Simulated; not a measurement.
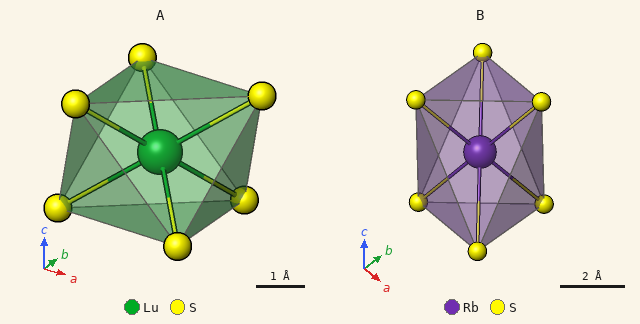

Coordination polyhedra in RbLuS2 (R-3m). Continuous shape measures are computed against ideal polyhedra (0 is ideal; above about 3 the distortion is strong). Origin: the end point of a relaxation at fixed volume with DFT PBEsol, scalar-relativistic, plane waves, PAW.

Question: Which coordination does each panel show?

Answer: A. LuS6: a slightly distorted octahedron (coordination number 6, S = 0.29; next best trigonal prism, S = 16.5); mean bond 2.70 Å.
B. RbS6: a strongly distorted octahedron (coordination number 6, S = 3.42; next best trigonal prism, S = 14.3); mean bond 3.29 Å.

Timing: the PBEsol fixed-volume relaxation behind this (4 atoms in its input) needed 23 s of wall time on 4 threads (processor not recorded). The program was a development build.
